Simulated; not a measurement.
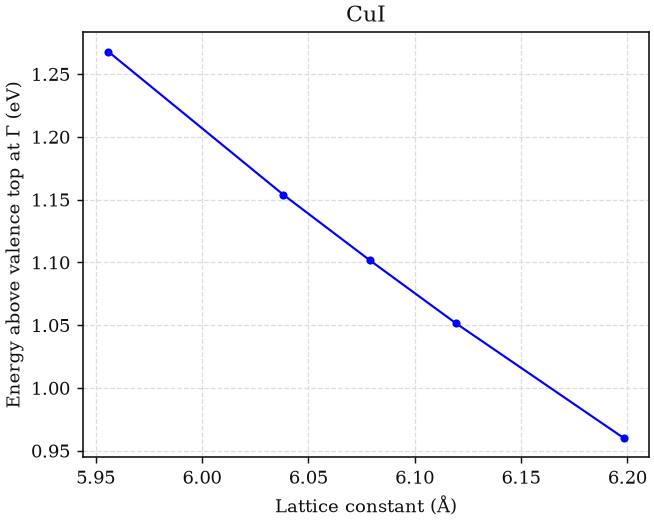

Lowest conduction level at Γ, counted from the valence-band top at Γ.

System: zincblende CuI, space group F-43m, 2 atoms in the primitive cell. The cell is scaled uniformly. PBE, all-electron LAPW, no spin polarisation, no spin-orbit coupling, 12×12×12 k mesh, Fermi-Dirac smearing of 0.05 eV.

**How does this level move from a = 5.956 Å to a = 6.198 Å?**

Γ falls by 0.31 eV.

**What is the deformation potential dE/d ln V?**

A straight line against ln V has a slope of −2.6 eV at Γ.

The values:
| cell | Γ (eV) | pressure (GPa) |
| --- | --- | --- |
| a = 5.956 Å | 1.27 | 2.8 |
| a = 6.038 Å | 1.15 | 0.8 |
| a = 6.079 Å | 1.10 | 0.0 |
| a = 6.119 Å | 1.05 | −0.7 |
| a = 6.198 Å | 0.96 | −1.9 |

Spin-orbit coupling is left out, which matters for I. LDA, GGA and most meta-GGA functionals understate gaps.

Run times: 5 timed runs behind this (inputs of 2 atoms) needed 44 to 52 s of wall time each (median 44 s), on one thread (processor not recorded). The program was a development build.
